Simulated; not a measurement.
## Geometry relaxation of Sn

The run: geometry relaxation of Sn (Im-3m, 1 atom in the cell). Method and program: DFT, PBE, PAW with the program's default frozen-core files, scalar-relativistic, no spin polarisation.

The structure was built on a prototype by a generator; it need not be a known phase. It belongs to a series of runs on one base structure; here: cell relaxed at zero pressure. Figures and captions count atoms from 1; the log counts them from 0 in places.

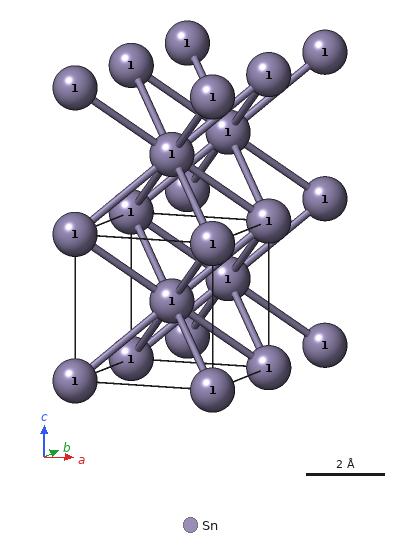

*The input geometry (ball-and-stick view of the cell 2 times as large as that of the calculation, set on its symmetry axes, repeated 1 × 2 × 2, seen slightly off an axis; atoms are numbered from 1 in the order of the input).*

Near neighbours in the crystal (not all of them lie inside the picture): Sn has 8 Sn at 3.31 Å.

**Input**
```yaml
crystal:
  lattice:
    - [-1.9129311828, 1.9129311828, 1.9129311828]
    - [1.9129311828, -1.9129311828, 1.9129311828]
    - [1.9129311828, 1.9129311828, -1.9129311828]
  atoms:
    - { symbol: Sn, position: [0.0, 0.0, 0.0] }
kpoints:
  mp_grid: { grid: [18, 18, 18] }
scf:
  occupations: { method: fermi_dirac, width: 0.08 }
hamiltonian:
  xc: pbe
  pseudopotentials: { kind: paw }
output:
  forces: true
  stress: true
relax:
  f_tol: 0.005
  max_steps: 40
  cell: {}
```

Run on 1 thread of AMD EPYC (Zen 3), 32 GiB of memory available, shared host.

Launched with:
```bash
dft run input.yaml --threads 1 --pin off --max-ram 3584MiB --backend cpu --events-out ev --progress --plain --runs-dir out
```

**The program's output**
```
Engine: dft, x86_64-unknown-linux-gnu
Pseudopotentials: kind: paw
Pseudopotential: Sn, paw, valence charge 14, recommended cutoff 420 eV (normal), Sn.paw
Functional definition: PBE
  parameter kappa = 0.804
  parameter beta = 0.06672455060314922
  exchange = pbe_x(kappa = kappa, mu = beta*pi^2/3)
  correlation = pbe_c(beta = beta)
Crystal: 1 atoms, lattice volume = 28.000 Å³
Basis set: ecut = 420 eV, 555 PW (Γ), exchange–correlation on 48×48×48 points (8 copies of the dense FFT grid, shifted against one another)
Bands: 11, of which v1, the nominal top of the filled ones, is band 7 counted from 1 (6 counted from 0)
Symmetry: 48 space group operations
Space group: Im-3m (ITA 229), of the structure as read, at distance tolerance 3.0e-5 Å
k-points: 195 of 5832
Non-local potential: Sn, projectors of the file, l = 0: 2, l = 1: 2, l = 2: 2, l = 3: 2
PAW form: soft (Blöchl's): semilocal exchange-correlation on the pseudo side does not see the compensation charge
PAW one-centre angular grid: Sn, 590 points (default); XC on 64 Gauss nodes
Initial density: superposition of atomic densities (neutral atoms: chi_scale 0, normalization atom), corrected by the library's trained network
Initial wavefunctions: pseudopotential atomic-orbital guess
Functional: x = pbe(κ = 0.804, μ = 0.2195149727645171), c = pbe(β = 0.06672455060314922)
SCF iter   1: F=—  HF=-6024.146208 eV  |F-HF|=—  |Δ(HF+E_count)|=         —  Δρ=5.21e-4  dr2=3.17e-5  ethr=1.77e-3  ⟨swp⟩=5.1  Hψ=12493  notcnv=0
preconditioner: auto → Kerker (q_TF=auto, 2.431 Å⁻¹)  [metal: Δε(μ)=0.057 eV  Ē_g=23.073 eV  σ=0.080 eV  W_gap=0.18  n_scr=12 (ndim 8)  ℏωp=26.3 eV  f_vac=0.000  D(μ)=0.62/eV (n_scr^D=0)]
SCF iter   2: F=—  HF=-6024.145702 eV  |F-HF|=—  |Δ(HF+E_count)|=   5.05e-4  Δρ=3.21e-4  dr2=1.24e-5  ethr=2.26e-7  ⟨swp⟩=2.8  Hψ=5246  notcnv=0
SCF iter   3: F=—  HF=-6024.145719 eV  |F-HF|=—  |Δ(HF+E_count)|=   1.69e-5  Δρ=1.79e-4  dr2=4.08e-6  ethr=8.88e-8  ⟨swp⟩=2.6  Hψ=3283  notcnv=0
SCF iter   4: F=—  HF=-6024.145728 eV  |F-HF|=—  |Δ(HF+E_count)|=   8.74e-6  Δρ=3.61e-5  dr2=2.28e-7  ethr=2.91e-8  ⟨swp⟩=2.1  Hψ=2668  notcnv=0
iter 5 did not close the SCF: its close was put off for the readings that it lacked (scf_convergence_deferred on its scf_iter line)
SCF iter   5: F=-6024.145728 eV  HF=-6024.145728 eV  |F-HF|=1.81e-9  |Δ(HF+E_count)|=   3.05e-7  Δρ=5.17e-6  dr2=5.62e-9  ethr=1.63e-9  ⟨swp⟩=2.0  Hψ=2520  notcnv=0
SCF iter   6: F=-6024.145728 eV  HF=-6024.145728 eV  |F-HF|=1.16e-10  |Δ(HF+E_count)|=   2.84e-9  Δρ=7.23e-7  dr2=1.56e-10  ethr=4.01e-11  ⟨swp⟩=1.6  Hψ=6726  notcnv=0
SCF 1 converged in 6 iterations: F = -6024.145728 eV  dr2 = 1.56e-10
  greatest PAW one-centre occupation: 0.991 electrons in one spin orbital (limit 2), on the Sn atom at site 0 (counted from 0), in its partial waves of l = 2
relax step   1: F+E_penalty+E_count = -6024.14572810 eV  Δ(F+E_penalty+E_count) = +0.000e0 eV  max|allowed force component| = 0.000e0 eV/Å  Δτ_max = 0.0000 Å  P = -0.477 GPa  Ω = 28.000 Å³  (6 SCF iters, dr2 threshold 1.00e-7 eV, accepted)
Crystal: 1 atoms, lattice volume = 27.709 Å³
Initial density: handed on by an earlier stage of this run
Initial wavefunctions: those handed on with the density
iter 1 solved again at ethr=1.07e-7 eV; its pass at ethr=3.10e-3 eV (dr2=1.50e-5 eV) is discarded
SCF iter   1: F=—  HF=-6024.146220 eV  |F-HF|=—  |Δ(HF+E_count)|=         —  Δρ=1.43e-4  dr2=4.28e-6  ethr=1.07e-7  ⟨swp⟩=3.0  Hψ=19144  notcnv=0
preconditioner: auto → Kerker (q_TF=auto, 2.435 Å⁻¹)  [metal: Δε(μ)=0.090 eV  Ē_g=23.121 eV  σ=0.080 eV  W_gap=0.27  n_scr=12 (ndim 8)  ℏωp=26.4 eV  f_vac=0.000  D(μ)=0.63/eV (n_scr^D=0)]
SCF iter   2: F=—  HF=-6024.146220 eV  |F-HF|=—  |Δ(HF+E_count)|=   3.65e-7  Δρ=9.50e-5  dr2=1.72e-6  ethr=3.06e-8  ⟨swp⟩=1.0  Hψ=2165  notcnv=0
SCF iter   3: F=-6024.146221 eV  HF=-6024.146221 eV  |F-HF|=4.76e-9  |Δ(HF+E_count)|=   3.12e-7  Δρ=1.65e-5  dr2=6.82e-8  ethr=7.14e-10  ⟨swp⟩=3.4  Hψ=7867  notcnv=0
SCF 2 converged in 3 iterations: F = -6024.146221 eV  dr2 = 6.82e-8
relax step   2: F+E_penalty+E_count = -6024.14622058 eV  Δ(F+E_penalty+E_count) = -4.925e-4 eV  max|allowed force component| = 0.000e0 eV/Å  Δτ_max = 0.0000 Å  P = +0.003 GPa  Ω = 27.709 Å³  energy of the carried Pulay correction = +5.819e-5 eV  (3 SCF iters, dr2 threshold 1.00e-7 eV, accepted)
Initial wavefunctions: pseudopotential atomic-orbital guess (no wavefunctions were taken with the density)
iter 1 solved again at ethr=4.73e-8 eV; its pass at ethr=3.10e-3 eV (dr2=6.62e-6 eV) is discarded
SCF iter   1: F=—  HF=-6024.146163 eV  |F-HF|=—  |Δ(HF+E_count)|=         —  Δρ=1.98e-5  dr2=7.37e-8  ethr=4.73e-8  ⟨swp⟩=2.9  Hψ=17992  notcnv=0
preconditioner: auto → Kerker (q_TF=auto, 2.435 Å⁻¹)  [metal: Δε(μ)=0.090 eV  Ē_g=23.123 eV  σ=0.080 eV  W_gap=0.27  n_scr=12 (ndim 8)  ℏωp=26.4 eV  f_vac=0.000  D(μ)=0.63/eV (n_scr^D=0)]
SCF iter   2: F=—  HF=-6024.146162 eV  |F-HF|=—  |Δ(HF+E_count)|=   5.84e-7  Δρ=1.26e-5  dr2=3.31e-8  ethr=5.26e-10  ⟨swp⟩=1.5  Hψ=2263  notcnv=0
SCF iter   3: F=—  HF=-6024.146162 eV  |F-HF|=—  |Δ(HF+E_count)|=   4.70e-9  Δρ=1.12e-6  dr2=1.06e-10  ethr=2.36e-10  ⟨swp⟩=2.0  Hψ=2516  notcnv=0
SCF iter   4: F=-6024.146162 eV  HF=-6024.146162 eV  |F-HF|=4.55e-12  |Δ(HF+E_count)|=  2.57e-10  Δρ=2.17e-7  dr2=6.01e-12  ethr=1.00e-12  ⟨swp⟩=5.7  Hψ=7841  notcnv=0
SCF 3 converged in 4 iterations: F = -6024.146162 eV  dr2 = 6.01e-12
relax step   3: F+E_penalty+E_count = -6024.14616208 eV  Δ(F+E_penalty+E_count) = +5.850e-5 eV  max|allowed force component| = 0.000e0 eV/Å  Δτ_max = 0.0000 Å  P = +0.003 GPa  Ω = 27.709 Å³  stress off target by 2.99e-3 GPa  SCF on the basis re-selected at this cell (its energy is not comparable with the rows above)  (4 SCF iters)
```

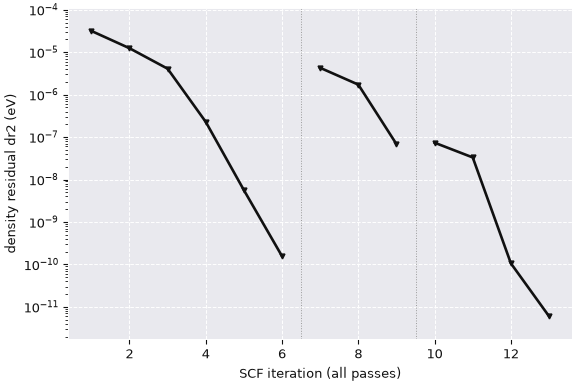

*Convergence of the self-consistent field: density residual dr2 against the SCF iteration. The dotted lines part the SCF passes of the relaxation: geometry steps, rejected trials and re-solves on a re-selected basis.*

The passes take 6, 3 and 4 iterations.

```
basis re-selected at this cell: Δ(F+E_penalty+E_count) = +5.850e-5 eV, ΔP = -0.000 GPa vs the last step (what re-selecting the basis moved, of the pressure what is left beyond the Pulay correction that the steps carried, after the strain that the cell walked since its last selection, with what the two solves' SCF thresholds leave and, on support functions, any second-order correction that the steps lacked; it is no measure of the basis error at this ecutwfc). This SCF's stress stands 2.99e-3 GPa from its target on what of the cell is left free (relax.cell.stress_tol is 5.00e-2 GPa) and its largest allowed force component is 0.00e0 eV/Å (relax.f_tol is 5.00e-3 eV/Å): within both
SCF converged after 4 iterations
Free energy (F): -6024.146162 eV
Harris-Foulkes:  -6024.146162 eV  (|F-HF|=4.55e-12)
Internal energy: -6024.133125 eV  (E = F + TS)
E sigma→0 (E₀):  -6024.139643 eV
Entropy (-TS):   -0.013038 eV (-13.038 meV/atom)
Fermi energy:    10.576156 eV
--- Per-component energies (eV) ---
  E_band       = -84.635191
  E_kinetic    = 185.725953
  E_local      = -836.467771  (includes V_loc(G=0)·N_el)
  E_nonlocal   = -32.715978
  E_hartree    = 523.875862
  E_xc         = -382.782908
  E_vxc        = -96.163662  (∫ρ·V_xc dr)
  E_paw        = -4134.762046  (= ΣΔE_a)
  E_vpaw       = -352.765384  (= ΣTr[D̂ρ^β])
  E_aug_tail   = -0.000000  (compensation charges beyond the density's cutoff)
  E_ewald      = -1347.006236
  E_smearing   = -0.013038  (= −TS)
  E_closure    = -0.000000  (closes the sum)
  Σ components = -6024.146162   (vs F -6024.146162, Δ=0.00e0)
--- Forces (eV/Å), atoms counted from 1 ---
  atom   1  Sn     0.00000000     0.00000000     0.00000000
  max |Σ_I F_I| component: 6.74e-31 eV/Å
--- Stress (GPa, compression-positive) ---
        0.002992       0.000000       0.000000
        0.000000       0.002992       0.000000
        0.000000       0.000000       0.002992
  P = ⅓ Tr σ = 0.0030 GPa (0.030 kbar)
--- Relaxed structure (2 steps of the walk, 2 accepted, 1 SCFs on fresh bases) ---
  F+E_penalty+E_count = -6024.14616208 eV   max|allowed force component| = 0.000e0 eV/Å   (the final SCF, on the basis selected at the relaxed cell)
  cell:  # Å, volume = 27.7092 Å³
    - [-1.9062865734781391, 1.9062865734781391, 1.9062865734781391]
    - [1.9062865734781391, -1.9062865734781391, 1.9062865734781391]
    - [1.9062865734781391, 1.9062865734781391, -1.9062865734781391]
  atoms:
    - { symbol: Sn, position: [0.0, 0.0, 0.0] }
```

**Trajectory as extended XYZ (Å, eV, eV/Å), 3 frames, from step=1 to step=3**
```
1
Lattice="-1.9129 1.9129 1.9129 1.9129 -1.9129 1.9129 1.9129 1.9129 -1.9129" Properties=species:S:1:pos:R:3:forces:R:3 step=1 energy=-6024.14573 pressure_GPa=-0.48
Sn    0.0000    0.0000    0.0000    0.0000   0.0000   0.0000
1
Lattice="-1.9063 1.9063 1.9063 1.9063 -1.9063 1.9063 1.9063 1.9063 -1.9063" Properties=species:S:1:pos:R:3:forces:R:3 step=2 energy=-6024.14622 pressure_GPa=0.00
Sn    0.0000    0.0000    0.0000    0.0000   0.0000   0.0000
1
Lattice="-1.9063 1.9063 1.9063 1.9063 -1.9063 1.9063 1.9063 1.9063 -1.9063" Properties=species:S:1:pos:R:3:forces:R:3 step=3 energy=-6024.14616 pressure_GPa=0.00
Sn    0.0000    0.0000    0.0000    0.0000   0.0000   0.0000
```

**Summary**

```tsv
quantity	value
outcome	converged
space group (tolerance 0.01 Å)	Im-3m (229)
electrons treated	14
free energy	−6024.1462 eV
Fermi energy	10.576 eV
pressure	0.00 GPa
final volume	27.71 Å³
largest force (length of the vector) at the end	under 0.001 eV/Å
final cell	a = 3.302 Å, b = 3.302 Å, c = 3.302 Å, α = 109.47°, β = 109.47°, γ = 109.47°
wall time	5.9 s
peak memory	0.42 GiB
```
